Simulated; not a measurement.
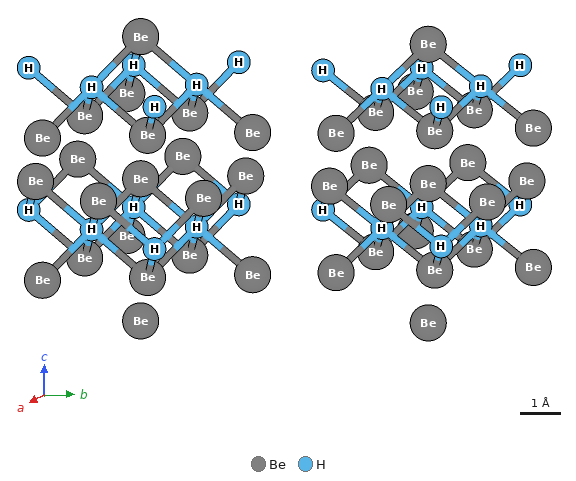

Two geometries of crystalline Be2H (a generated structure, set up in P-3m1) (coarse preliminary run), drawn at one scale. One is the start of a relaxation, the other its converged end. A ball-and-stick model of the atoms within 4.2 Å of the atom that moves most (axes of the cell of the calculation), seen slightly off an axis.

Computed with DFT PBE, scalar-relativistic, plane waves, PAW. Settings: plane-wave cutoff 420 eV; k-point mesh 6 × 6 × 6; occupations gaussian; smearing width 0.1 eV; no spin polarisation; cell and atoms relaxed; force threshold 0.04 eV/Å; at most 70 steps.

### Which one is relaxed?

The right one is the relaxed one. The largest moves relative to the cell, 0.13 Å, are those of Be atoms. H stays in place. The drawn cell changes as follows: a = b 2.679 → 2.515 Å (−6.1 %), c 3.700 → 3.626 Å (−2.0 %); the volume changes by −13.7 %. Among the contacts that change: Be–H 1.900 → 1.738 Å. The space group stays P-3m1 (No. 164). The energy falls by 112 meV per atom in 3 accepted moves (4 points after the start). Largest force component: 1.4 eV/Å at the start, 0.016 eV/Å at the end. The pressure goes from −8.37 to 0.00 GPa. The SCF was repeated once at an unchanged geometry on a basis and grid sized afresh for the cell, which shifted the energy by 0.5 meV per atom at most.

Limits of the set-up: the k-point mesh may be coarse for a cell with partly filled bands.

The PBE cell relaxation behind this (3 atoms in its input) needed 3.3 s on one thread of Arm Neoverse V1, with a peak memory of 0.26 GiB. Command: `dft run input.yaml --threads 1 --pin off --max-ram 2048MiB --backend cpu --events-out ev --progress --plain --runs-dir out`. The host was shared, and the program was a development build.
